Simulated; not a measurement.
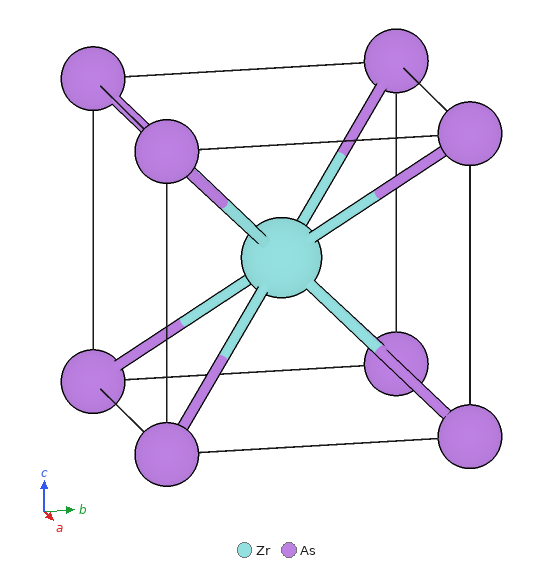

Ball-and-stick drawing of the structure, looking slightly off an axis. The frame is the unit cell; atoms at its boundary are shown with their periodic copies. Cell: a = 3.36 Å, b = 3.36 Å, c = 3.36 Å, α = 90.00°, β = 90.00°, γ = 90.07°.

Its origin is a structure type filled with these elements by a generator (whether the compound takes this form wasn't checked). Earlier steps of the study may have refined or changed the cell and positions. It was run through an electronic-structure code as a DFT input.

What can be read from this drawing?

Answer. The structure is one of ZrAs. Within 0.01 Å the space group is Pm-3m (No. 221), primitive cubic: caesium chloride (CsCl, B2) type. In the cell are 1 Zr, 1 As, which makes 1 formula unit. The neighbours of Zr are eight As in a cubic arrangement at about 2.9 Å. Each As atom has eight Zr in a cubic arrangement at about 2.9 Å around it. Not all metal-metal contacts are counted. The bonds build a three-dimensional framework.

Electronic-structure method: unnamed code, DFT PBE, scalar-relativistic, plane waves, PAW. Parameters: a kinetic-energy cutoff of 420 eV, k-grid 16×16×16, Gaussian smearing of 0.1 eV, no spin polarisation.

What is the band gap, if any?

Answer. A metal: bands cross the Fermi level.

How charged are the atoms, by the Bader scheme?

Answer. Zr +1.28 e; As -1.28 e.

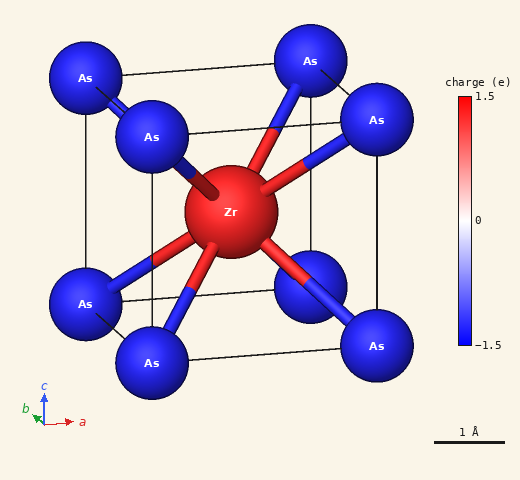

The atoms coloured by those charges. The run's cell of 2 atoms is drawn.

Are forces and stress small enough to call this relaxed?

Answer. Yes. All forces vanish to within 0.01 eV/Å. The pressure is 0.0 GPa, close to zero.

The PBE single point behind this (2 atoms in its input) took 54 s on one thread of Arm Neoverse V2, with a peak memory of 0.82 GiB. Launch command: `dft run input.yaml --threads 1 --pin off --max-ram 2048MiB --backend cpu --events-out ev --progress --plain --runs-dir out`. The host was shared, so the time is rough. The program was a development build.
